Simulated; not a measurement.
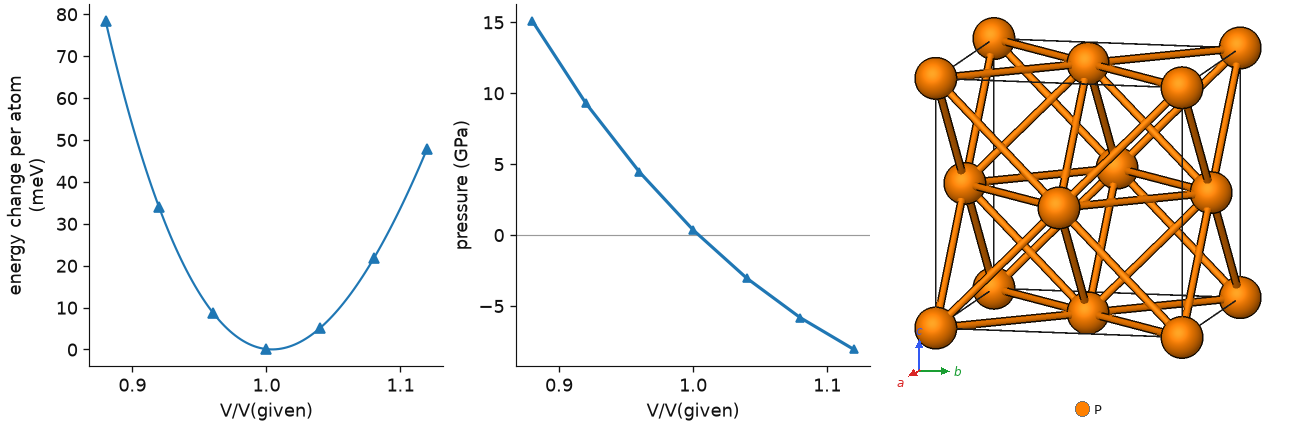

How it was computed, with an electronic-structure code: plane-wave DFT, scalar-relativistic PAW made under PBE with cores redone for the functional, no dispersion; the given relaxed cell is scaled uniformly, energy at zero smearing counts from the unscaled cell, pressure at the given Fermi-Dirac smearing is positive in compression. Level: revPBE, no spin polarisation.

| setting | value |
| --- | --- |
| wave cutoff | 420 eV |
| smearing width | 0.1 eV |
| k mesh | 16×16×16 |

Cell as given: a = 2.750 Å, b = 2.750 Å, c = 2.750 Å, α = 60.00°, β = 60.00°, γ = 60.00°; 1 atom.

Figure. Energy change per atom and pressure against V/V(given) for P, space group Fm-3m (No. 225). The conventional cell is drawn beside the plot.

V(given) is 14.71 Å³/atom.

A third-order Birch–Murnaghan fit gives V0 = 14.77 Å³/atom, B0 = 92 GPa and B′ = 3.3. The energy change per atom is 78.39 meV at V/V(given) 0.88 and 47.95 meV at 1.12; the lowest computed point is at V/V(given) 1.00 (0.00 meV). The pressure falls from 15.10 GPa at V/V(given) 0.88 to −8.07 GPa at 1.12, and changes sign near 1.00.

Input of one of the runs behind the figure:
```
crystal:
  lattice:
    - [0.0, 1.9182662668, 1.9182662668]
    - [1.9182662668, 0.0, 1.9182662668]
    - [1.9182662668, 1.9182662668, 0.0]
  atoms:
    - { symbol: P, position: [0.0, 0.0, 0.0] }
hamiltonian:
  xc: revpbe
  pseudopotentials:
    kind: paw
    paw:
      P: "pseudopotentials/P.paw"
basis:
  ecutwfc: 420
  fft_grid_basis: typed
kpoints:
  mp_grid: { grid: [16, 16, 16], shift: [0, 0, 0] }
magnetization:
  spin_polarized: false
scf:
  occupations: { method: fermi_dirac, width: 0.1 }
  lower_state_search: "off"
output:
  stress: true
  write_density: true
  write_potential: true
  elf: true
  volumetric_format: npy
```

Timing: 7 timed runs behind this (revPBE equation of state) took 0.3 to 0.44 s of wall time each (median 0.32 s), on 2 threads of AMD EPYC 9R45 (Zen 5). The hosts were shared, and the program was a development build.
